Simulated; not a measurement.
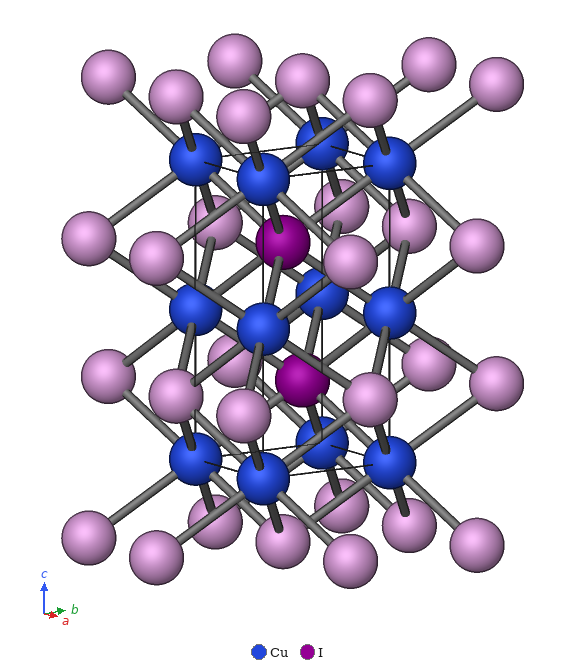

A ball-and-stick rendering, viewed slightly off an axis. Atoms at the boundary of the conventional unit cell (the box) are drawn once for each face, edge or corner they touch. Bonded atoms from the next cells complete the picture, in fainter colours.

CuI, nickel arsenide (NiAs) type, space group P6_3/mmc (No. 194), a = 4.147 Å, b = 4.147 Å, c = 6.336 Å, α = 90.00°, β = 90.00°, γ = 120.00°. The structure was taken from a structure type filled with these elements by a generator (whether the compound takes this form wasn't checked). Earlier steps of the study may have refined or changed the cell and positions. A calculation with the program used it as input.

This one geometry was computed with an electronic-structure code (DFT, plane waves, PAW) at six levels of theory: PBE, r2SCAN, dielectric-dependent PBE0 (fraction 1/eps_inf of PBE), PBE0, HSE06 and PBE with spin-orbit coupling. It was relaxed beforehand with r2SCAN.

How does the band gap change with the level of theory?

Answer. PBE with spin-orbit coupling: a gap of 0.42 eV, indirect; PBE: a gap of 0.48 eV, indirect; r2SCAN: a gap of 0.84 eV, indirect; dielectric-dependent PBE0 (fraction 1/eps_inf of PBE): a gap of 1.20 eV, indirect; HSE06: a gap of 1.91 eV, indirect; PBE0: a gap of 2.58 eV, indirect.

Collect the results in a table.

Answer.
| level | cutoff (eV) | k-mesh of the run's cell | gap (eV) | pressure (GPa) |
| --- | --- | --- | --- | --- |
| PBE | 420 | 12×12×4 | 0.48 | 0.6 |
| r2SCAN | 500 | 12×12×4 | 0.84 | 0.0 |
| dielectric-dependent PBE0 (fraction 1/eps_inf of PBE) | 420 | 6×6×4 | 1.20 | 0.7 |
| PBE0 | 420 | 6×6×4 | 2.58 | 1.0 |
| HSE06 | 420 | 6×6×4 | 1.91 | 1.0 |
| PBE with spin-orbit coupling | 420 | 12×12×4 | 0.42 | 0.7 |

Gaps are taken on the k-mesh, the band path or extra points of each run.

Timing: 6 timed runs behind this (inputs of 4 atoms) took 27 s to 14 min of wall time each (median 6 min), on 2 threads of Intel Xeon at 2.5 GHz (Skylake/Cascade Lake). Of these: PBE band structure, 27 s; r2SCAN single point, 38 s; PBE0 single point, 10 min; HSE06 single point, 11 min. Launch command: `dft run input.yaml --threads 2 --pin off --max-ram 2211MiB --backend cpu --events-out ev --progress --plain --runs-dir out`. This isn't a like-for-like benchmark. The hosts were shared with other jobs. The program was a development build.
